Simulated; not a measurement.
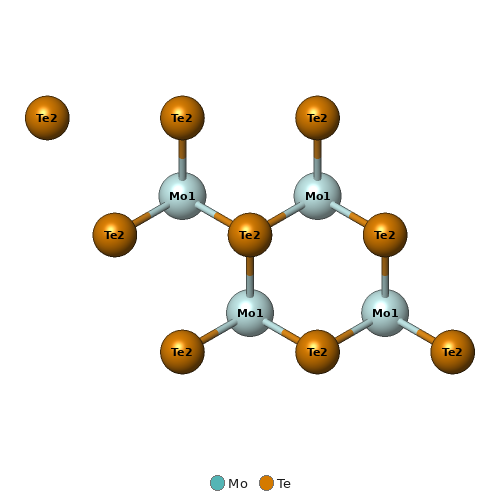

The system is CH on a two-dimensional sheet of Te₂Mo of the 1H type (3 atoms of substrate and one adsorbate in a 1 × 1 cell); the picture shows it without the atoms that are moved over the map. CH is moved over the surface cell; relaxed at each place: the height of the adsorbate's atoms; substrate rigid; the origin of the map has the adsorbate above Te2. Places are given modulo a cell vector. The map is drawn in real space over the plane of the surface. The grid has 6 × 6 points; 10 points were computed and 26 follow by symmetry. All energies are given in eV relative to the lowest grid point. The magnetic moment jumps between some neighbouring points. With one adsorbate in each 1 × 1 cell, its nearest image is 3.5 Å away, so neighbouring adsorbates interact. These are results of DFT PBE+D3(BJ), scalar-relativistic, plane waves, PAW, not measurements. Settings: cutoff 420 eV, k-mesh 9×9×1, gaussian smearing 0.05 eV, spin-polarised.

Range: position of C4 along the first surface vector from 0.000 to 0.833; position of C4 along the second surface vector from 0.000 to 0.833.

Predict the map.

Answer. The lowest grid point is at a threefold hollow, (2/6, 4/6) of the cell vectors. The highest grid point, the top site over a surface Te atom, (0/6, 0/6) of the cell vectors, lies 1.20 eV above the lowest.

| second ↓, first → | 0/6 | 1/6 | 2/6 | 3/6 | 4/6 | 5/6 |
| --- | --- | --- | --- | --- | --- | --- |
| 5/6 | 1.10 | 0.84 | 0.33 | 0.33 | 0.84 | 1.10 |
| 4/6 | 0.77 | 0.33 | 0.00 | 0.33 | 0.77 | 0.96 |
| 3/6 | 0.45 | 0.33 | 0.33 | 0.45 | 0.66 | 0.66 |
| 2/6 | 0.77 | 0.84 | 0.77 | 0.66 | 0.55 | 0.66 |
| 1/6 | 1.10 | 1.10 | 0.96 | 0.66 | 0.66 | 0.96 |
| 0/6 | 1.20 | 1.10 | 0.77 | 0.45 | 0.77 | 1.10 |

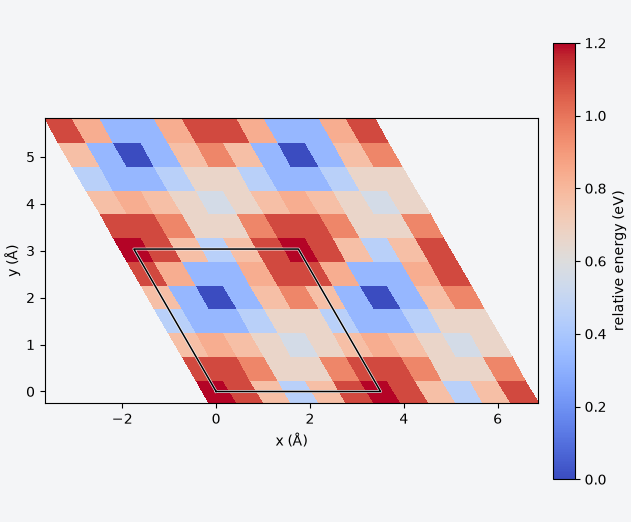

Drawn: one coloured cell a grid point, the outline of one cell of the 2 × 2 shown.

Each point was launched as `dft run input.yaml --threads 2 --pin off --max-ram 6144MiB --backend cpu --events-out ev --progress --plain --runs-dir out`. The whole map (10 points run) took 18 min on 2 threads of Arm Neoverse V1, on a shared host.

PAW datasets: the set soft_1.
